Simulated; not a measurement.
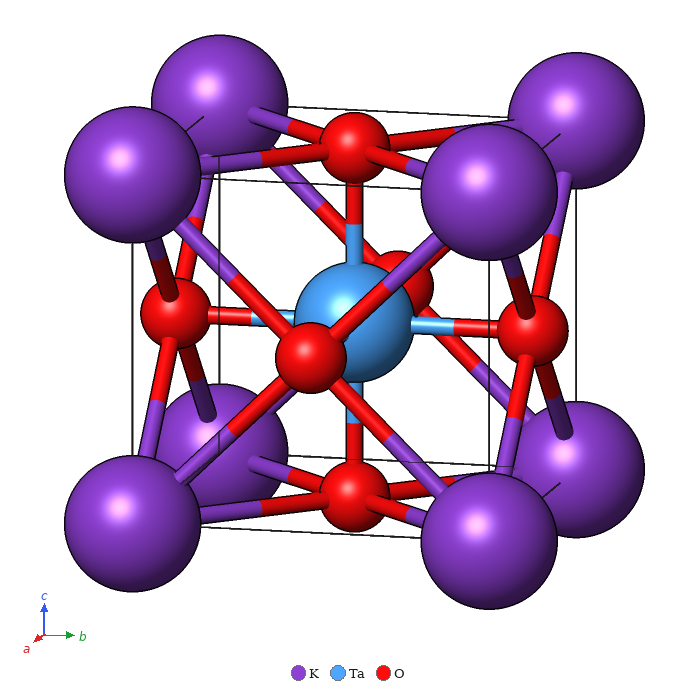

A ball-and-stick rendering, viewed slightly off an axis. The conventional unit cell is outlined; an atom on or near a face, edge or corner is repeated at each equivalent position.

KTaO3, space group P4/mmm (No. 123), a = 3.990 Å, b = 3.990 Å, c = 3.870 Å, α = 90.00°, β = 90.00°, γ = 90.00°. The cell started as a structure type filled with these elements by a generator (whether the compound takes this form wasn't checked). The cell was then strained or its atoms displaced on purpose. It was run through an electronic-structure code as a DFT input.

This one geometry was computed with an electronic-structure code (DFT, plane waves, PAW) at four levels of theory: PBE, r2SCAN with spin-orbit coupling, r2SCAN and HSE06. It was relaxed with r2SCAN and then strained.

Which level gives the highest pressure at this volume, and what does that say about its equilibrium volume?

Highest: PBE (12.4 GPa), which points to the largest equilibrium volume. Lowest, with the smallest volume: r2SCAN with spin-orbit coupling (7.0 GPa) and HSE06 (6.6 GPa). Levels within 0.5 GPa of each other can't be told apart.

How does the band gap change with the level of theory?

PBE: a gap of 2.23 eV, indirect; r2SCAN with spin-orbit coupling: a gap of 2.51 eV, indirect; r2SCAN: a gap of 2.64 eV, indirect; HSE06: a gap of 3.58 eV, indirect.

Collect the results in a table.

| level | cutoff (eV) | k-mesh of the run's cell | gap (eV) | pressure (GPa) |
| --- | --- | --- | --- | --- |
| PBE | 420 | 6×6×6 | 2.23 | 12.4 |
| r2SCAN with spin-orbit coupling | 500 | 6×6×6 | 2.51 | 7.0 |
| r2SCAN | 500 | 6×6×6 | 2.64 | 7.2 |
| HSE06 | 420 | 4×4×4 | 3.58 | 6.6 |

Gaps are taken on the k-mesh or band path of each run.

Time and hardware: 4 timed runs behind this (inputs of 5 atoms) needed 1.6 to 21 s of wall time each, on 2 threads of AMD EPYC 7R13 (Zen 3), plus one NVIDIA H100 GPU for 2 of the runs. Among them: PBE single point, 1.6 s on 2 threads; r2SCAN single point, 3.8 s on 2 threads; HSE06 single point, 21 s on one NVIDIA H100 GPU, with 2 threads. This isn't a like-for-like benchmark. The hosts were shared, and the program was a development build.
